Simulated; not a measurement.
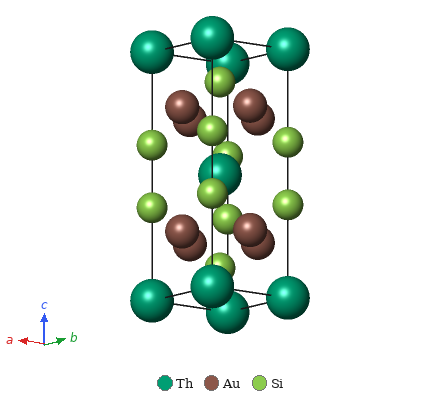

The structure; the drawing may span several cells.

Structure (in its standard cell), the input geometry of an electronic-structure calculation (not necessarily at equilibrium):

```
CELL_PARAMETERS angstrom
4.28568 0.00000 0.00000
0.00000 4.28568 0.00000
0.00000 0.00000 11.22339
ATOMIC_POSITIONS crystal
Th 0.00000 0.00000 0.00000
Au 0.00000 0.50000 0.25000
Au 0.50000 0.00000 0.25000
Si 0.00000 0.00000 0.37400
Si 0.50000 0.50000 0.12600
Th 0.50000 0.50000 0.50000
Au 0.50000 0.00000 0.75000
Au 0.00000 0.50000 0.75000
Si 0.50000 0.50000 0.87400
Si 0.00000 0.00000 0.62600
```

What does the kinematic electron diffraction pattern along [110] look like at 200 kV (B = 1 Å²)?

The spots form a rectangular net whose two shortest vectors correspond to d = 5.61 Å and 3.03 Å, 90.0° apart. They are 0 0 2 and 1 -1 0 (weak). The pattern has symmetry 2mm. The lattice centring (I) removes all reflections that break h + k + l = 2n.

Strongest reflections with d > 0.88 Å, one of each family (|F|² from tabulated Gaussian fits of the electron scattering factors, times a small damping for the curvature of the Ewald sphere):

| hkl | d (Å) | I (strongest = 100) |
| --- | --- | --- |
| 1 -1 2 | 2.666 | 100 |
| 0 0 4 | 2.806 | 63 |
| 2 -2 0 | 1.515 | 47 |
| 1 -1 6 | 1.592 | 39 |
| 0 0 8 | 1.403 | 39 |
| 2 -2 4 | 1.333 | 17 |

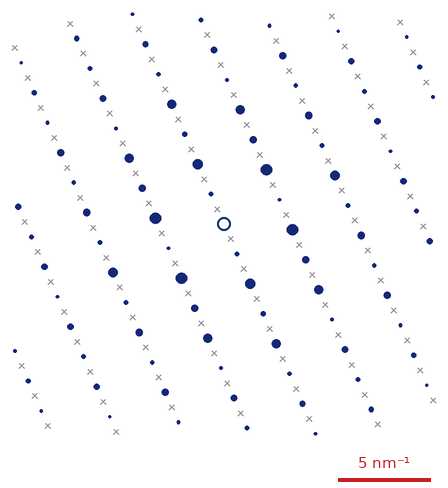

Calculated pattern, seen from the source side with [110] pointing towards the source; crosses mark the places of extinct reflections.

Cost: a run of the PBE single point behind this (5 atoms in its input) took 1.4 s (wall time) on 4 threads of Arm Neoverse V2, with a peak memory of 0.46 GiB. The command was `dft run input.yaml --threads 4 --pin off --max-ram 8192MiB --backend cpu --events-out ev --progress --plain --runs-dir out`. The host was shared with other jobs. The program was a development build.
